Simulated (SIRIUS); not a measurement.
## Energy of C along an even scaling of the cell

System: C (Pm-3m, 3 atoms in the cell).
Method: Kohn-Sham DFT of a periodic cell, PBE, dojo-sr-pbe-0.4.1-standard, no spin polarisation (SIRIUS 7.10.0).

The 7 runs differ only in the geometry, by an even scaling of the cell at fixed fractional positions. The structure was built on a prototype by a generator; it need not be a known phase.

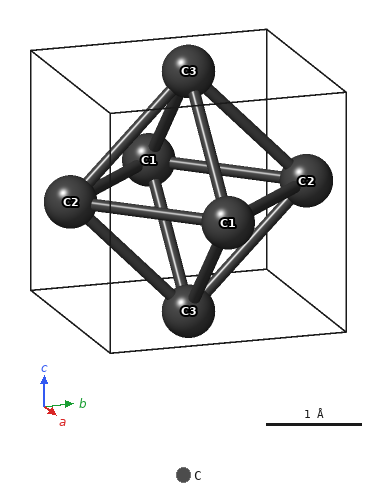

Figure 1. The structure of run 4 (ball-and-stick view of the cell of the calculation, seen slightly off an axis; atoms are numbered from 1 in the order of the input). An atom can appear more than once, as a periodic image.

**Input of run 4**
```
{
  "control": {
    "processing_unit": "cpu",
    "verbosity": 2,
    "num_bands_to_print": 13,
    "print_forces": true,
    "print_stress": true
  },
  "parameters": {
    "electronic_structure_method": "pseudopotential",
    "xc_functionals": ["XC_GGA_X_PBE", "XC_GGA_C_PBE"],
    "gk_cutoff": 9.1,
    "pw_cutoff": 18.2,
    "ngridk": [10, 10, 10],
    "shiftk": [0, 0, 0],
    "smearing": "fermi_dirac",
    "smearing_width": 0.0018374661,
    "num_bands": 13,
    "num_mag_dims": 0,
    "num_dft_iter": 100,
    "energy_tol": 1e-08,
    "density_tol": 1e-06
  },
  "iterative_solver": {
    "type": "davidson",
    "min_tolerance": 1e-09,
    "tolerance_scale": [0.1, 0.25]
  },
  "mixer": {
    "type": "anderson",
    "beta": 0.7,
    "max_history": 8
  },
  "settings": {
    "tol_ne": 1e-10,
    "pseudo_grid_cutoff": 6.5
  },
  "unit_cell": {
    "lattice_vectors": [
      [1.0, 0.0, 0.0],
      [0.0, 1.0, 0.0],
      [0.0, 0.0, 1.0]
    ],
    "lattice_vectors_scale": 4.9505533232,
    "atom_coordinate_units": "lattice",
    "atom_types": ["C"],
    "atom_files": {
      "C": "C.json"
    },
    "atoms": {
      "C": [
        [0.0, 0.5, 0.5],
        [0.5, 0.0, 0.5],
        [0.5, 0.5, 0.0]
      ]
    }
  }
}
```

Command:
```bash
upf_to_json C.upf
OMP_NUM_THREADS=1 sirius.scf --input=sirius.json --output=out.json --task=0
```

Lattice vectors (Å) and fractional positions of run 4:
```
   2.619720    0.000000    0.000000
   0.000000    2.619720    0.000000
   0.000000    0.000000    2.619720
C   0.000000  0.500000  0.500000
C   0.500000  0.000000  0.500000
C   0.500000  0.500000  0.000000
```

Run 5 has the same physical settings and fractional positions; its lattice vectors (Å) are:
```
   2.637070    0.000000    0.000000
   0.000000    2.637070    0.000000
   0.000000    0.000000    2.637070
```

**Results, with one run withheld**

| run | volume per atom (Å³) | free energy per atom, from the lowest run given (meV) | pressure (GPa) |
| --- | --- | --- | --- |
| 1 | 5.633 | 21.37 | 14.45 |
| 2 | 5.753 | 12.39 | 9.73 |
| 3 | 5.873 | 5.91 | 7.33 |
| 4 | 5.993 | 1.32 | 4.38 |
| 5 | 6.113 | ? | ? |
| 6 | 6.233 | 0.00 | −2.58 |
| 7 | 6.353 | 3.00 | −5.80 |

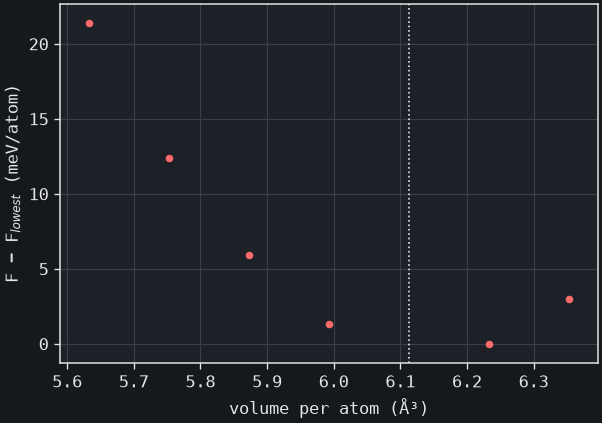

Figure 2. Free energy per atom of the runs given; the dotted line marks run 5.

What should run 5 give?

A cubic polynomial in V^(−2/3) (the Birch–Murnaghan form), fitted to the 6 runs given, misses them by at most 0.13 meV per atom. With x = V^(−2/3) − 0.30407 Å⁻², it reads F = 2.2417 + 921.2 x + 68462 x² − 7.8572e+05 x³ (meV per atom). At run 5 it gives −0.55 meV per atom, and the run itself gives −0.65. The slope of the fit gives a pressure −dF/dV of 0.96 GPa there, and the run prints 0.59 GPa. The two needn't agree exactly: the fit is approximate, and the printed stress is taken on a finite basis. The fit has its minimum at 6.148 Å³ per atom, where V d²F/dV² gives 170 GPa: the bulk modulus at this level, since symmetry fixes the shape and the positions.

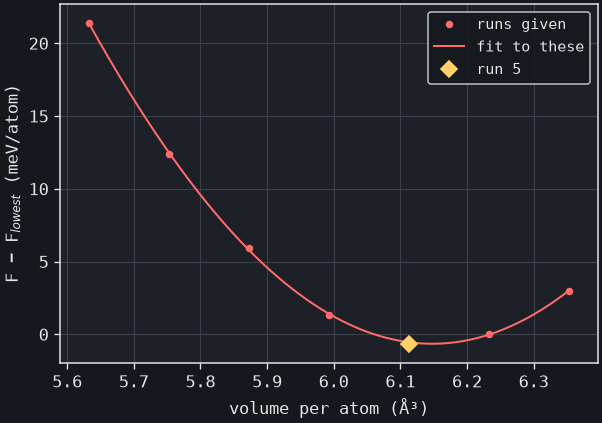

Figure 3. The fit and the withheld run.

**Some lines of the output (run 5)**
```
[...]
[find] Total energy                   :     -17.66672021 (Ha),     -35.33344042 (Ry)
[find] Free energy (E-TS)             :     -17.66702206 (Ha),     -35.33404412 (Ry)
[find] Efermi                         :       0.51065440
[find] Total energy                   :     -17.66672028 (Ha),     -35.33344056 (Ry)
[find] Free energy (E-TS)             :     -17.66702214 (Ha),     -35.33404428 (Ry)
[find] Efermi                         :       0.51065707
[find] Total energy                   :     -17.66672029 (Ha),     -35.33344059 (Ry)
[find] Free energy (E-TS)             :     -17.66702215 (Ha),     -35.33404430 (Ry)
[find] Efermi                         :       0.51065646
[find] Total energy                   :     -17.66672030 (Ha),     -35.33344059 (Ry)
[find] Free energy (E-TS)             :     -17.66702215 (Ha),     -35.33404431 (Ry)
[find] Efermi                         :       0.51065635
[find] Total energy                   :     -17.66672030 (Ha),     -35.33344060 (Ry)
[find] Efermi                         :       0.51065640
```

Run times: 6 timed runs behind this (PBE single point; inputs of 3 atoms) took 13 to 14 s of wall time each (median 13 s), on one thread of Arm Neoverse V1. The hosts were shared with other jobs.
